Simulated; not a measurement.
# Calculations on GdCo$_{2}$B$_{2}$

### Relaxation

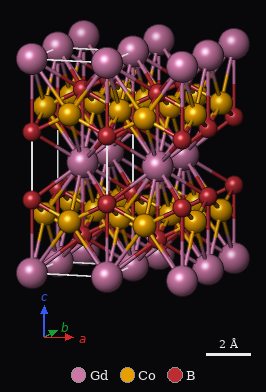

This is the input geometry for a relaxation of crystalline GdCo₂B₂ (built on the ThCr2Si2 type). A ball-and-stick model of the conventional cell (2 times the calculation's cell), repeated 2 × 2 × 1 with one cell outlined, seen slightly off an axis. Lengths and directions refer to the drawn axes.

Case: volume × 1.070.

These are results of DFT PBE, scalar-relativistic, plane waves, PAW, not measurements.

The input:
```yaml
crystal:
  lattice:
    - [-1.8110882309, 1.8110882309, 4.9413021062]
    - [1.8110882309, -1.8110882309, 4.9413021062]
    - [1.8110882309, 1.8110882309, -4.9413021062]
  atoms:
    - { symbol: Gd, position: [0.0, 0.0, 0.0], spin: 7.65 }
    - { symbol: Co, position: [0.75, 0.25, 0.5], spin: 0.05 }
    - { symbol: Co, position: [0.25, 0.75, 0.5], spin: 0.05 }
    - { symbol: B, position: [0.3410965967, 0.3410965967, 0.0] }
    - { symbol: B, position: [0.6589034033, 0.6589034033, 0.0] }
basis:
  ecutwfc: 420
  ecutrho_ratio: 4
kpoints:
  mp_grid: { grid: [12, 12, 12] }
hamiltonian:
  xc: pbe
scf:
  occupations: { method: gaussian, width: 0.05 }
output:
  forces: true
  stress: true
  eigenvalues: true
  populations: true
magnetization:
  spin_polarized: true
relax:
  f_tol: 0.01
  max_steps: 40
  cell: { stress_tol: 0.1, fix: [volume] }
```

Command:
```bash
dft run input.yaml --threads 4 --pin off --max-ram 8192MiB --backend cpu --events-out ev --progress --plain --runs-dir out
```

Question: Predict the outcome.

Answer: The largest moves relative to the cell, 0.025 Å, are those of B4 and B5. B4 goes along −c. Gd and Co stay in place. The drawn cell changes at constant volume: a = b 3.622 → 3.612 Å (−0.3 %), c 9.883 → 9.939 Å (+0.6 %). Among the contacts that change: Co2–B4 2.023 → 2.009 Å, Gd1–B4 3.004 → 3.016 Å, Gd1–Co2 3.063 → 3.072 Å, Gd1–B4 (another image) 3.371 → 3.365 Å. The space group stays I4/mmm (No. 139). Over 2 accepted moves (3 points after the start) the energy falls by 1.3 meV per atom. Largest force component: 0.21 eV/Å at the start, 0.00015 eV/Å at the end. The pressure goes from −9.14 to −7.98 GPa. At 1 point the geometry stayed and the basis and grid were re-selected for the new cell (energy shift of less than 0.05 meV per atom at most each time). Cost: 59 s on 4 threads of Arm Neoverse V2, with other jobs on the host, peak memory 0.89 GiB.

Step by step:

```json
{"step": "0", "E − E(0), meV/atom": "0.00", "largest force component, eV/Å": "0.2148", "pressure, GPa": "-9.14", "note": ""}
{"step": "1", "E − E(0), meV/atom": "-0.85", "largest force component, eV/Å": "0.1379", "pressure, GPa": "-8.67", "note": ""}
{"step": "2", "E − E(0), meV/atom": "-1.31", "largest force component, eV/Å": "0.0002", "pressure, GPa": "-7.98", "note": ""}
{"step": "3", "E − E(0), meV/atom": "-1.31", "largest force component, eV/Å": "0.0001", "pressure, GPa": "-7.98", "note": "same geometry, new basis"}
```

Final geometry:

```xyz
5
Lattice="-1.8060 1.8060 4.9694 1.8060 -1.8060 4.9694 1.8060 1.8060 -4.9694" Properties=species:S:1:pos:R:3 pbc="T T T"
Gd    0.0000    0.0000    0.0000
Co    0.0000    1.8060    2.4847
Co    1.8060    0.0000    2.4847
B     1.8060    1.8060   -1.6040
B     0.0000    0.0000    6.5735
```

### Relaxation

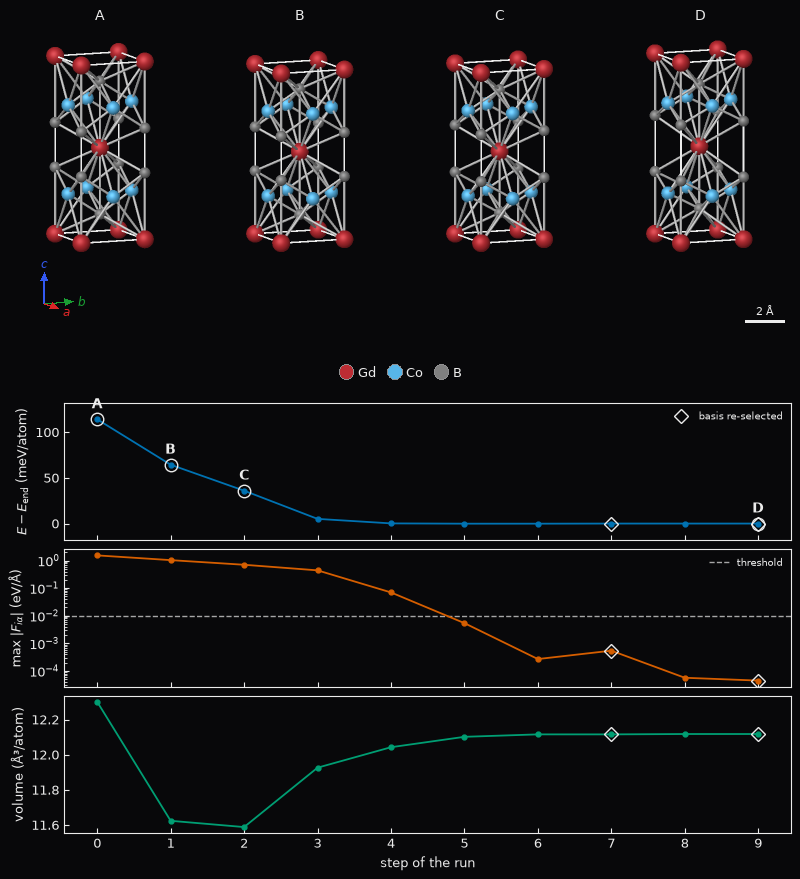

Frames of a relaxation of crystalline GdCo₂B₂ (built on the ThCr2Si2 type), marked on the history of the run. The picture is a ball-and-stick view of the conventional cell (2 times the calculation's cell), seen slightly off an axis. Lengths and directions refer to the drawn axes.

Level of theory: DFT PBE, scalar-relativistic, plane waves, PAW.

The input:
```yaml
crystal:
  lattice:
    - [-1.8040452513, 1.8040452513, 4.7244551383]
    - [1.8040452513, -1.8040452513, 4.7244551383]
    - [1.8040452513, 1.8040452513, -4.7244551383]
  atoms:
    - { symbol: Gd, position: [0.0, 0.0, 0.0], spin: 7.0 }
    - { symbol: Co, position: [0.75, 0.25, 0.5], spin: 1.5 }
    - { symbol: Co, position: [0.25, 0.75, 0.5], spin: 1.5 }
    - { symbol: B, position: [0.374, 0.374, 0.0] }
    - { symbol: B, position: [0.626, 0.626, 0.0] }
basis:
  ecutwfc: 420
  ecutrho_ratio: 4
kpoints:
  mp_grid: { grid: [12, 12, 12] }
hamiltonian:
  xc: pbe
scf:
  occupations: { method: gaussian, width: 0.05 }
output:
  forces: true
  stress: true
  eigenvalues: true
  populations: true
magnetization:
  spin_polarized: true
relax:
  f_tol: 0.01
  max_steps: 60
  cell: { stress_tol: 0.04 }
```

Launched with:
```bash
dft run input.yaml --threads 4 --pin off --max-ram 8192MiB --backend cpu --events-out ev --progress --plain --runs-dir out
```

Q: What happens along the run?

A: The energy falls by 114 meV per atom in 7 accepted moves (9 points after the start). Largest force component: 1.5 eV/Å at the start, under 0.0001 eV/Å at the end. The pressure goes from −11.54 to 0.00 GPa. The SCF was repeated twice at an unchanged geometry on a basis and grid sized afresh for the cell, which shifted the energy by 0.1 meV per atom at most. The largest moves relative to the cell, 0.28 Å, are those of B4 and B5. B5 goes along +c. Co and Gd stay in place. The volume changes by −1.5 %, with a = b 3.608 → 3.555 Å (−1.5 %), c 9.449 → 9.586 Å (+1.4 %). Among the contacts that change: Gd1–B4 3.534 → 3.304 Å, Co2–B4 2.151 → 1.996 Å, Gd1–B4 (another image) 2.815 → 2.922 Å, Gd1–Gd1 3.608 → 3.555 Å. The space group stays I4/mmm (No. 139). The run took 2.4 min on 4 threads of Arm Neoverse V2, on a shared host, peak memory 0.87 GiB. Energy changes below include the shifts from bases selected anew. From step 0 to 1: B atoms move most (0.03 Å), volume −5.5 %, energy −49.7 meV per atom. From step 1 to 2: B atoms move most (0.08 Å), volume −0.3 %, energy −28.4 meV per atom. From step 2 to 9: B atoms move most (0.16 Å), volume +4.6 %, energy −36.0 meV per atom.

```tsv
step	E − E(0), meV/atom	largest force component, eV/Å	pressure, GPa	volume, Å³/atom	note
0	0.00	1.5346	-11.54	12.301	
1	-49.69	1.0336	-2.32	11.624	
2	-78.13	0.7023	0.69	11.588	
3	-109.01	0.4407	3.99	11.926	
4	-113.95	0.0700	0.38	12.043	
5	-114.27	0.0054	0.13	12.102	
6	-114.26	0.0003	0.01	12.116	
7	-114.14	0.0005	0.02	12.116	same geometry, new basis
8	-114.14	0.0001	0.00	12.118	
9	-114.14	0.0000	0.00	12.118	same geometry, new basis
```

### A change

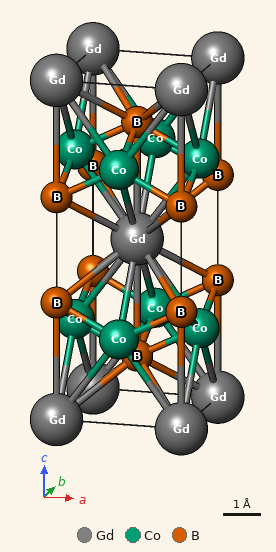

The starting point is solid GdCo₂B₂ (built on the ThCr2Si2 type). The picture is a ball-and-stick view of the conventional cell (2 times the calculation's cell), seen slightly off an axis. Lengths and directions refer to the drawn axes.

These are results of an electronic-structure code, DFT PBE, scalar-relativistic, plane waves, PAW, not measurements. Set-up: plane-wave cutoff 420 eV; k-point mesh 12 × 12 × 12; occupations gaussian; smearing width 0.05 eV; collinear spin.

The variant: The cell is strained by +1.0 % along [1 1 0], −1.0 % along [1 −1 0], none along the third axis (volume 0.0 %), the atoms keeping their fractional coordinates. No relaxation follows.

Q: What is the effect?

A: Near-neighbour distances before and after: B–Gd 2.922 → 2.901 to 2.944 Å. The space group (tolerance 0.01 Å) goes from I4/mmm (No. 139) to Fmmm (No. 69). The energy rises by 2.3 meV per atom. Pressure: 0.0 GPa before, 0.1 GPa after. The principal stresses (compression positive) are 3.1 GPa along [1 −1 0], −2.9 GPa along [1 1 0], none along the third axis. The forces stay under 0.01 eV/Å. The absolute magnetisation stays at 7.18 μB per cell.
